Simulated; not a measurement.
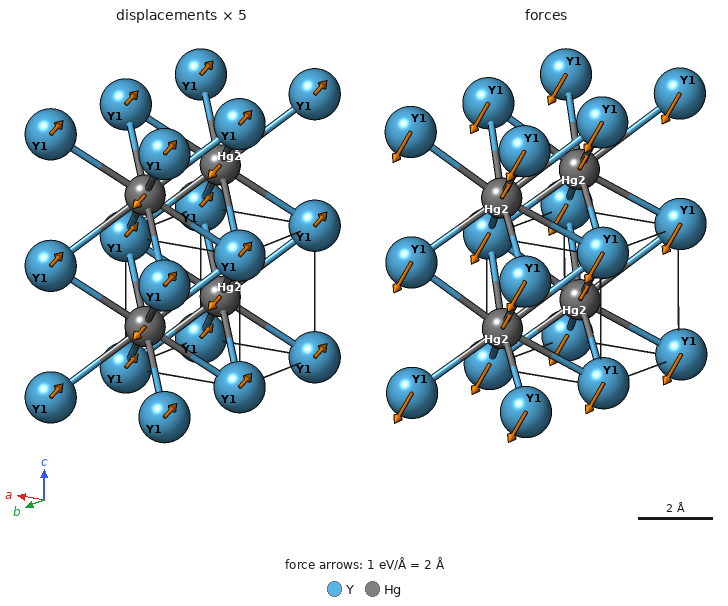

Left: a crystal of YHg (built on the CsCl type), with orange arrows for the displacements applied to it (without the part that the change of the cell carries along). Right: the displaced structure with the computed forces. Besides, the cell is strained by +1.8 % along [2 3 1], −0.9 % roughly along [−1 0 3], −2.7 % along [3 −2 0] (volume −1.8 %). The picture is a ball-and-stick view of the cell of the calculation, repeated 1 × 2 × 2 with one cell outlined, seen from a free direction.

All numbers below come from DFT PBE, scalar-relativistic, plane waves, PAW. (plane-wave cutoff 420 eV; k-point mesh 10 × 10 × 10; occupations gaussian; smearing width 0.05 eV; no spin polarisation)

### Where do the forces point?

Atoms are displaced by 0.12 Å relative to the cell: Hg2 0.12 Å roughly along [0 2 −1], Y1 0.12 Å roughly along [0 −2 1]. No relaxation follows. The energy rises by 39.8 meV per atom. The pressure goes from 0.0 to 2.3 GPa. The principal stresses (compression positive) are 4.0 GPa along [2 −2 1], 2.6 GPa roughly along [1 0 −1], 0.2 GPa along [1 2 1]. The largest forces, 0.57 eV/Å, act on Y1 and Hg2; on Hg2 it points along [0 −3 2]. The forces point straight back along the displacements (cosine −0.98). Among the bonded contacts that change: Hg–Y 3.229 → 2.995 to 3.445 Å. The space group (tolerance 0.01 Å) goes from Pm-3m (No. 221) to P1 (No. 1).

Run times: of two timed runs behind this (PBE single point; inputs of 2 atoms), the shorter took 1.5 s of wall time and the longer 19 s, on 2 threads of Arm Neoverse V1. Launch command: `dft run input.yaml --threads 2 --pin off --max-ram 2662MiB --backend cpu --events-out ev --progress --plain --runs-dir out`. The hosts were shared, and the program was a development build.
